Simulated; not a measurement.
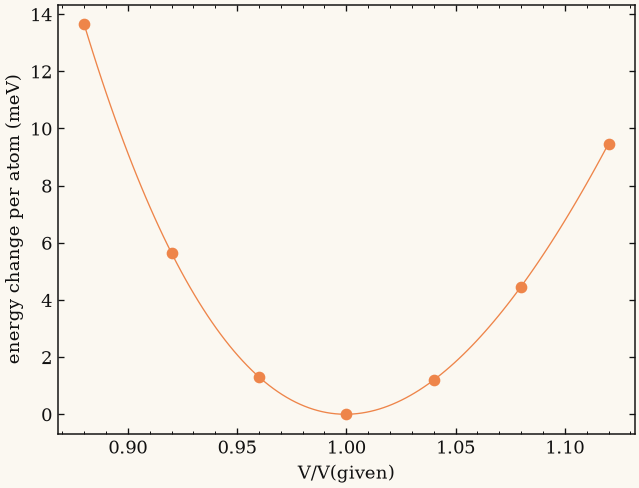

The picture above shows the energy change per atom against V/V(given).

Calculation: plane-wave DFT, scalar-relativistic PAW made under PBE with cores redone for the functional, no dispersion; the given relaxed cell is scaled uniformly, energy at zero smearing counts from the unscaled cell, pressure at the given Fermi-Dirac smearing is positive in compression. Level: PBEsol, no spin polarisation.

For which of these solids was it computed?
A. Re, Pm-3m (No. 221), 16.7 Å³/atom
B. Ta, Pm-3m (No. 221), 19.9 Å³/atom
C. Rb, P6/mmm (No. 191), 87.0 Å³/atom

C, Rb: energy change per atom from 0.00 meV to 13.65 meV, V0 86.95 Å³/atom, B0 2.88 GPa. The others give: Re, energy change per atom from 0 meV to 253 meV, V0 16.61 Å³/atom, B0 283 GPa; Ta, energy change per atom from 0 meV to 166 meV, V0 19.81 Å³/atom, B0 156 GPa.

Time and hardware: 21 timed runs behind this (PBEsol equation of state) took 0.5 to 4.6 s of wall time each (median 0.8 s), on 2 threads of various AMD EPYC, Arm Neoverse and Intel Xeon processors. The hosts were shared, so the times are rough. The program was a development build.
